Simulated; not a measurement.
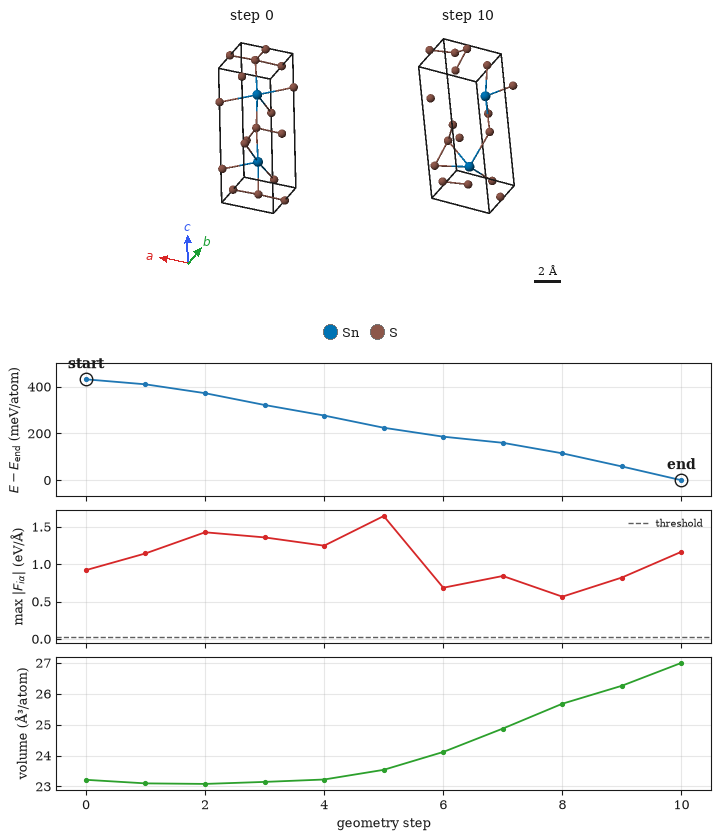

First and last geometry of a relaxation of crystalline SnS$_{4}$ (a generated structure, set up in P1) (coarse preliminary run), with the history of the run. The picture is a ball-and-stick view of the cell of the calculation, seen from a free direction.

Method: DFT PBE, scalar-relativistic, plane waves, PAW. (plane-wave cutoff 420 eV; k-point mesh 6 × 6 × 2; occupations gaussian; smearing width 0.2 eV; no spin polarisation; cell and atoms relaxed; force threshold 0.025 eV/Å; at most 60 steps)

Did the run converge, and what did it change?

The run was cut off at its time limit before the relaxation converged, so the last structure is only a point on the way. The atom that moves furthest relative to the cell is a Sn atom (1.70 Å roughly along [−3 1 0]). Largest moves by element: Sn 1.70 Å, S 1.04 Å. The drawn cell changes as follows: a 4.387 → 4.882 Å (+11.3 %), b 4.468 → 4.887 Å (+9.4 %), c 11.848 → 11.465 Å (−3.2 %), β 88.7° → 80.8°, γ 89.5° → 90.2°; the volume changes by +16.3 %. Some distances before and after: S–S 3.594 → 2.309 Å, S–Sn 3.146 → 4.375 Å, S–Sn 3.170 → 4.349 Å, S–S 3.599 → 2.430 Å. New near contacts form, among them: S–S (3.59 → 2.31 Å), S–S (3.60 → 2.43 Å), S–Sn (3.65 → 2.71 Å). Near contacts open, among them: S–S (2.17 → 2.99 Å), S–Sn (2.90 → 3.86 Å). Among the angles between lasting bonds that change: S–S–S 92.9° → 114.0°, S–S–S 90.2° → 106.5°. The space group stays P1 (No. 1). After 10 geometry steps the energy has fallen by 432 meV per atom. The largest force component goes from 0.92 to 1.2 eV/Å. Pressure: −0.03 GPa at the start and 0.49 GPa at the end. The run took 6.9 min on 1 thread of Arm Neoverse V2 (shared host), peak memory 0.59 GiB.
